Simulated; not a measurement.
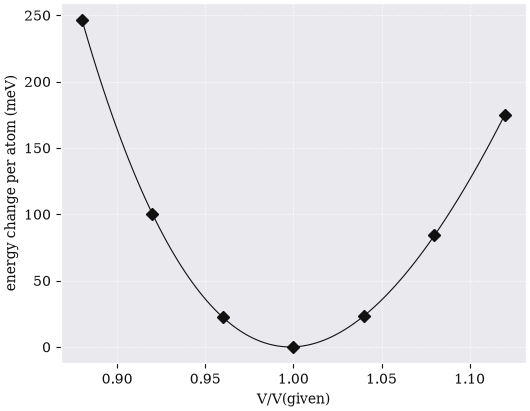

The figure shows the energy change per atom against V/V(given) for W, space group Fm-3m (No. 225).

Starting cell:
```xyz
1
Lattice="0.0000 2.0252 2.0252 2.0252 0.0000 2.0252 2.0252 2.0252 0.0000" Properties=species:S:1:pos:R:3 pbc="T T T"
W     0.0000    0.0000    0.0000
```

Calculation: plane-wave DFT, scalar-relativistic PAW made under PBE with cores redone for the functional, no dispersion; the given relaxed cell is scaled uniformly, energy at zero smearing counts from the unscaled cell, pressure at the given Fermi-Dirac smearing is positive in compression. Level: revPBE, no spin polarisation.

- wave cutoff: 420 eV
- smearing width: 0.1 eV
- k mesh: 15×15×15

V(given) is 16.61 Å³/atom.

This calculation gives: equilibrium volume 16.58 Å³/atom and bulk modulus 276 GPa.

Now the level changes from revPBE to BLYP, each curve being scaled from that level's own relaxed cell. What happens?

The equilibrium volume rises from 16.58 to 16.98 Å³/atom (+2.4 %) and the bulk modulus falls from 276 to 257 GPa (−6.9 %).

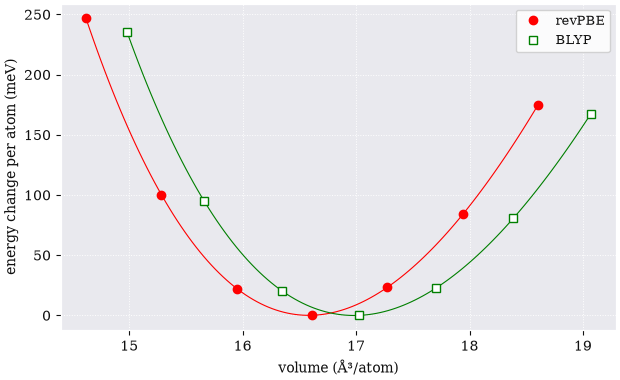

The two results together.

V0 and the bulk modulus come from third-order Birch–Murnaghan fits.

Wall-clock times: revPBE equation of state (7 runs), 0.54 to 0.96 s each on 2 threads of Intel Xeon 6975P-C (Granite Rapids); BLYP equation of state (7 runs), 0.84 to 1.4 s each on 2 threads of Arm Neoverse V1. This isn't a like-for-like benchmark. The hosts were shared, so the times are rough. The program was a development build.
